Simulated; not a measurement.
```
In O
1.0
     0.00000    5.73175    0.00000
    -8.29694    0.00000    0.00000
     0.00000    0.00000   10.63536
In O
16 24
Direct
  0.25000 0.25000 0.25000
  0.75000 0.75000 0.25000
  0.25000 0.75000 0.75000
  0.75000 0.25000 0.75000
  0.25000 0.75000 0.25000
  0.75000 0.25000 0.25000
  0.25000 0.25000 0.75000
  0.75000 0.75000 0.75000
  0.26178 0.00000 0.00000
  0.76178 0.50000 0.00000
  0.26178 0.50000 0.50000
  0.76178 0.00000 0.50000
  0.23822 0.50000 0.00000
  0.73822 0.00000 0.00000
  0.23822 0.00000 0.50000
  0.73822 0.50000 0.50000
  0.00000 0.83815 0.37869
  0.50000 0.33815 0.37869
  0.00000 0.33815 0.87869
  0.50000 0.83815 0.87869
  0.00000 0.33815 0.12131
  0.50000 0.83815 0.12131
  0.00000 0.83815 0.62131
  0.50000 0.33815 0.62131
  0.00000 0.66185 0.12131
  0.50000 0.16185 0.12131
  0.00000 0.16185 0.62131
  0.50000 0.66185 0.62131
  0.00000 0.16185 0.37869
  0.50000 0.66185 0.37869
  0.00000 0.66185 0.87869
  0.50000 0.16185 0.87869
  0.00000 0.50000 0.36216
  0.50000 0.00000 0.36216
  0.00000 0.00000 0.86216
  0.50000 0.50000 0.86216
  0.00000 0.00000 0.13784
  0.50000 0.50000 0.13784
  0.00000 0.50000 0.63784
  0.50000 0.00000 0.63784
```

Space group Fmmm; a cell that goes back to a database of computed crystals (as listed there, or changed since), not necessarily the ambient phase; started from the K2P3-69 prototype, which need not be the ambient phase.

Level of theory: DFT, r2SCAN+rVV10, plane waves, PAW.

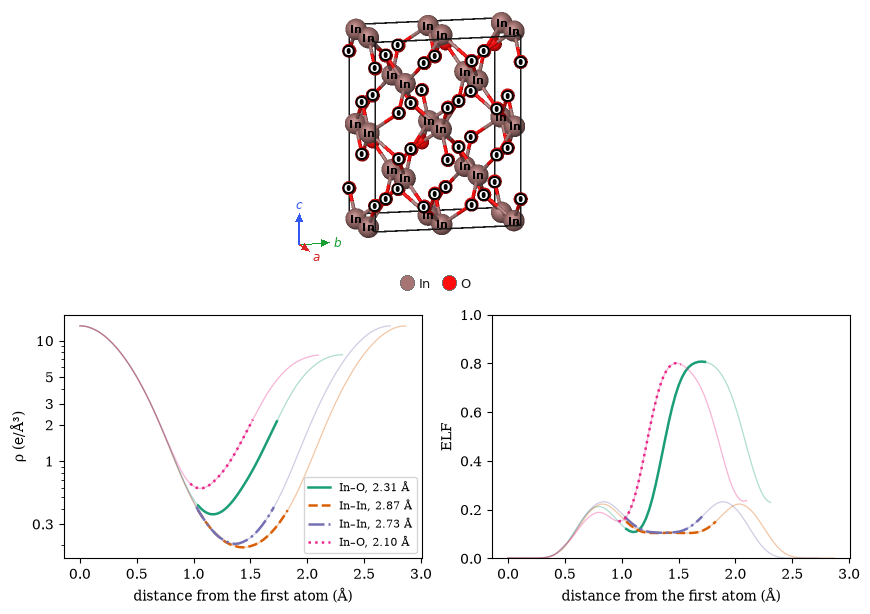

In2O3. Valence charge density (pseudo) and electron localisation function along straight lines between neighbouring atoms. Thin, pale parts lie inside the atomic spheres. The structure is drawn too.

Core electrons are frozen (PAW), and the valence fields are smoothed inside the atomic spheres.

Q: Compare the contacts.

A: In–O (2.31 Å): the density is about 0.36 e/Å³ at the midpoint; the ELF peaks at about 0.80 in the valence shell of O, 0.6 Å from its nucleus, and drops to about 0.10 between the two atoms; no shared electron pair shows on this line.
In–In (2.87 Å): ρ is about 0.19 e/Å³ halfway; the ELF is about 0.10 at the midpoint: no localised pair shows between them.
In–In (2.73 Å): the density is about 0.21 e/Å³ at the midpoint; the ELF is about 0.10 at the midpoint; no localised pair shows between them.
In–O (2.10 Å): ρ at the midpoint is about 0.59 e/Å³; the ELF peaks at about 0.80 in the valence shell of O, 0.6 Å from its nucleus, and is about 0.20 at the midpoint; no localised pair shows between them.

The r2SCAN+rVV10 relaxation behind this (10 atoms in its input) needed 1.9 min of wall time on 4 threads of Arm Neoverse V1, with a peak memory of 1.3 GiB. The command was `dft run input.yaml --threads 4 --pin off --max-ram 4608MiB --backend cpu --events-out ev --progress --plain --runs-dir out`. The host was shared, so the time is rough. The program was a development build.
